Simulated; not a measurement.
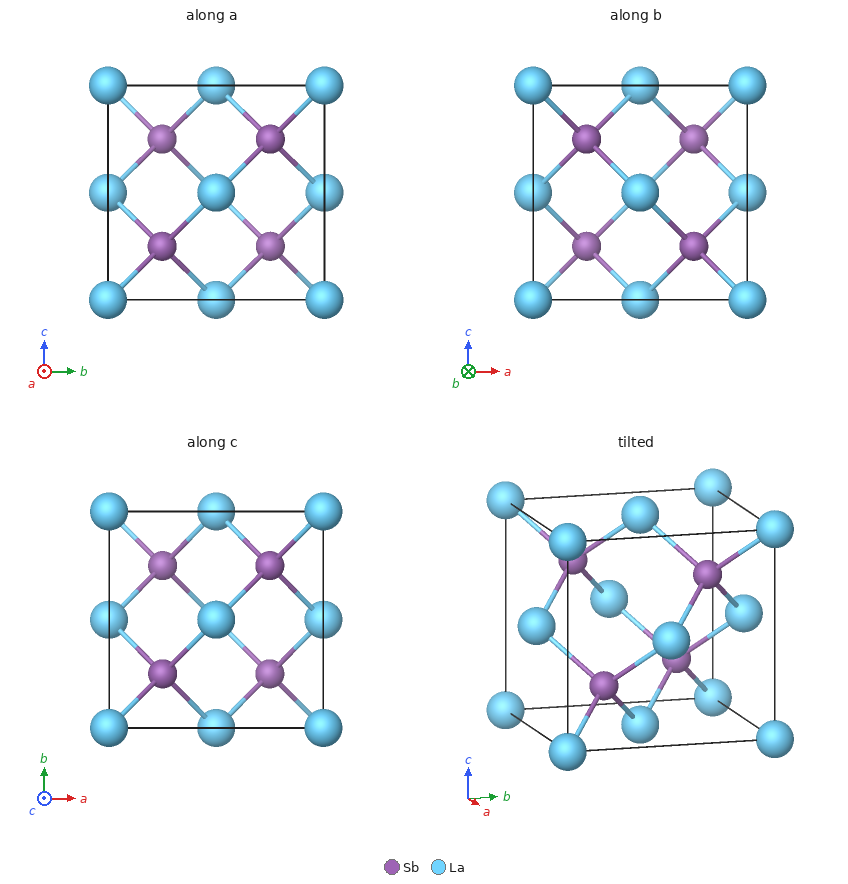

A ball-and-stick rendering, viewed along the a axis, along the b axis, along the c axis and slightly off an axis. Atoms at the boundary of the drawn cell (a repeat of the simulation cell) (the box) are drawn once for each face, edge or corner they touch.

Lattice parameters: a = 7.2739 Å, b = 7.3467 Å, c = 7.2739 Å, α = 90.000°, β = 90.000°, γ = 90.000°.

Question: Write down what is shown as a CIF in P1 with every atom of the cell.

Answer:
```cif
data_structure
_symmetry_space_group_name_H-M 'P 1'
_symmetry_Int_Tables_number 1
_cell_length_a 7.2739
_cell_length_b 7.3467
_cell_length_c 7.2739
_cell_angle_alpha 90.000
_cell_angle_beta 90.000
_cell_angle_gamma 90.000
_cell_volume 388.72
loop_
_atom_site_label
_atom_site_type_symbol
_atom_site_fract_x
_atom_site_fract_y
_atom_site_fract_z
_atom_site_occupancy
Sb1 Sb 0.7500 0.7500 0.7500 1
Sb2 Sb 0.2500 0.2500 0.7500 1
Sb3 Sb 0.7500 0.2500 0.2500 1
La1 La 0.5000 0.0000 0.5000 1
Sb4 Sb 0.2500 0.7500 0.2500 1
La2 La 0.0000 0.5000 0.5000 1
La3 La 0.5000 0.5000 0.0000 1
La4 La 0.0000 0.0000 0.0000 1
```

The structure comes from a structure type filled with these elements by a generator (whether the compound takes this form wasn't checked). The cell was then strained or its atoms displaced on purpose. It went into a calculation with the program.

Cost: the r2SCAN single point behind this (2 atoms in its input) took 6.1 s of wall time on 4 threads of AMD EPYC (Zen 3), with a peak memory of 0.65 GiB. The command was `dft run input.yaml --threads 4 --pin off --max-ram 4608MiB --backend cpu --events-out ev --progress --plain --runs-dir out`. The host was shared with other jobs. The program was a development build.
